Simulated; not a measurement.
System: CdO.

Computed with an electronic-structure code: relaxed lattice of one prototype by several density functionals, zero stress, symmetry kept, spin-unpolarised plane waves.

prototype wurtzite; atoms in cell 4; periodic directions 3.

What does the calculation give for the volume per atom by functional? The cases: r2SCAN; PBE; PBEsol; HSE06; LDA.

The least value, 15.474 Å³, is that of LDA, and the largest, 16.902 Å³, that of PBE. In rising order: LDA (15.474), PBEsol (16.086), r2SCAN (16.254), HSE06 (16.309), PBE (16.902), in Å³. The lattice constant a, in Å, is 3.650 for r2SCAN, 3.670 for PBE, 3.624 for PBEsol, 3.634 for HSE06 and 3.584 for LDA. The lattice constant c, in Å, is 5.635 for r2SCAN, 5.797 for PBE, 5.657 for PBEsol, 5.703 for HSE06 and 5.564 for LDA.

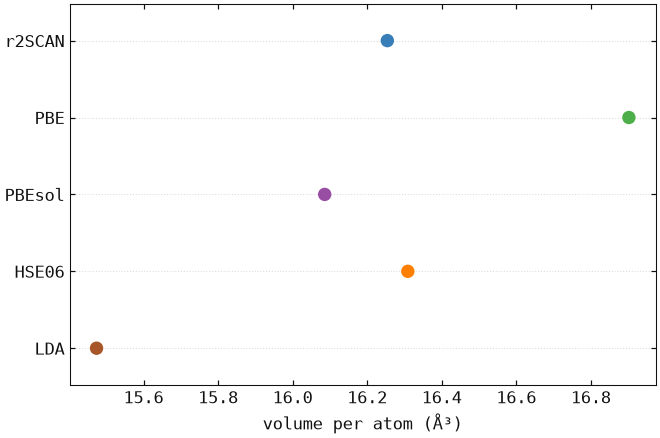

Cost: 5 timed runs behind this (inputs of 4 atoms) needed 49 s to 9.2 min of wall time each (median 90 s), on 2 threads of Arm Neoverse N1. The hosts were shared with other jobs. The program was a development build.
